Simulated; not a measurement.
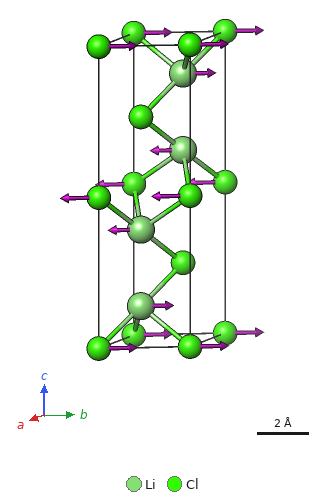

The lowest optical mode of crystalline LiCl (a generated structure), space group P6₃/mmc (No. 194), at the zone centre. The purple arrows give the relative displacements of the atoms. The picture is a ball-and-stick view of the cell of the calculation, seen slightly off an axis.

The calculation used DFT PBE, scalar-relativistic, plane waves, PAW.

The input:
```yaml
crystal:
  lattice:
    - [3.6212689448, 0.0, 0.0]
    - [-1.8106344724, 3.1361109001, 0.0]
    - [0.0, 0.0, 12.0206808267]
  atoms:
    - { symbol: Li, position: [0.3333333333, 0.6666666667, 0.8767234304] }
    - { symbol: Li, position: [0.6666666667, 0.3333333333, 0.1232765696] }
    - { symbol: Li, position: [0.6666666667, 0.3333333333, 0.3767234304] }
    - { symbol: Li, position: [0.3333333333, 0.6666666667, 0.6232765696] }
    - { symbol: Cl, position: [0.6666666667, 0.3333333333, 0.75] }
    - { symbol: Cl, position: [0.0, 0.0, 0.0] }
    - { symbol: Cl, position: [0.3333333333, 0.6666666667, 0.25] }
    - { symbol: Cl, position: [0.0, 0.0, 0.5] }
basis:
  ecutwfc: 420
kpoints:
  mp_grid: { grid: [6, 6, 2] }
hamiltonian:
  xc: pbe
scf:
  occupations: { method: fixed }
output:
  eigenvalues: true
phonons:
  method: dfpt
  dielectric: true
  rigid_motions: translations
  eigenvectors: true
  qmesh: [2, 2, 1]
  temperatures: { t_max: 1000, t_step: 100 }
  qpath:
    path:
      - [[0.0, 0.0, 0.0], [0.5, 0.0, 0.0], [0.33333333, 0.33333333, 0.0], [0.0, 0.0, 0.0], [0.0, 0.0, 0.5], [0.5, 0.0, 0.5], [0.33333333, 0.33333333, 0.5], [0.0, 0.0, 0.5]]
      - [[0.5, 0.0, 0.5], [0.5, 0.0, 0.0]]
      - [[0.33333333, 0.33333333, 0.5], [0.33333333, 0.33333333, 0.0]]
    npoints: 8
```

Run as
```bash
dft run input.yaml --threads 1 --pin off --max-ram 2048MiB --backend cpu --events-out ev --progress --plain --runs-dir out
```

Frequencies are those without the non-analytic (LO–TO) term.

Is this crystal at a minimum with respect to the drawn distortion?

Yes: this softest mode has a real frequency, and so have all others here. That speaks for this wave vector alone: the rest of the zone isn't judged here. This is the E₂u mode (doubly degenerate; one member of the set is drawn) at 1.90 THz, the lowest optical level, silent by symmetry (neither infrared- nor Raman-active). The Cl (2c) atoms stay at rest; atoms of one kind move against one another, with no net shift of any sublattice; the kinetic energy is shared as Cl 82 %, Li 18 %.

Time and hardware: the PBE phonon run behind this needed 3.5 min (wall time) on one thread of Intel Xeon Platinum 8259CL (Skylake/Cascade Lake), with a peak memory of 0.91 GiB. The host was shared, and the program was a development build.
